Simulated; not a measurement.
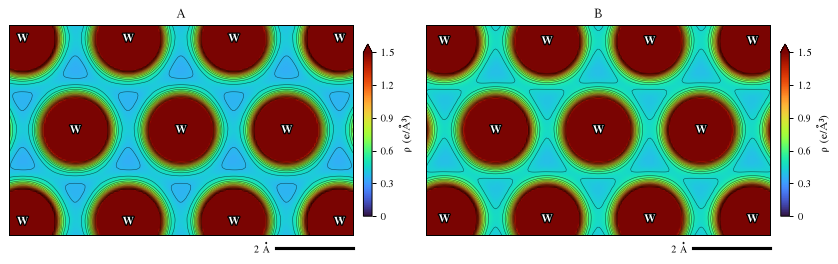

W. The valence pseudo-density of two cells that differ in size, on the (001) plane of each (indices in the axes of the calculation cell), at one length scale and on one colour scale: A has 15.7 Å³ an atom and B 14.5.

Computed with an electronic-structure code, DFT, LDA (PW92), plane waves (420 eV) with PAW, scalar-relativistic.

In a PAW calculation such maps are meaningful between the atoms, not at the nuclei.

The larger cell:

```
CELL_PARAMETERS angstrom
2.74545 0.00000 0.00000
-1.37272 2.37763 0.00000
0.00000 0.00000 9.63659
ATOMIC_POSITIONS crystal
W 0.00000 0.00000 0.00000
W 0.00000 0.00000 0.50000
W 0.33333 0.66667 0.25000
W 0.66667 0.33333 0.75000
```

The smaller cell: a = 2.670 Å, b = 2.670 Å, c = 9.372 Å, α = 90.00°, β = 90.00°, γ = 120.00°.

### What changes from the larger cell to the smaller?

From the larger cell to the smaller, the shortest W–W contact goes from 2.75 to 2.67 Å, and the density at its midpoint from 0.42 to 0.46 e/Å³.

Of two timed runs behind this (inputs of 4 atoms), the shorter took 2.4 s of wall time and the longer 2.9 s, on 2 threads of Intel Xeon 6975P-C (Granite Rapids). The hosts were shared, and the program was a development build.
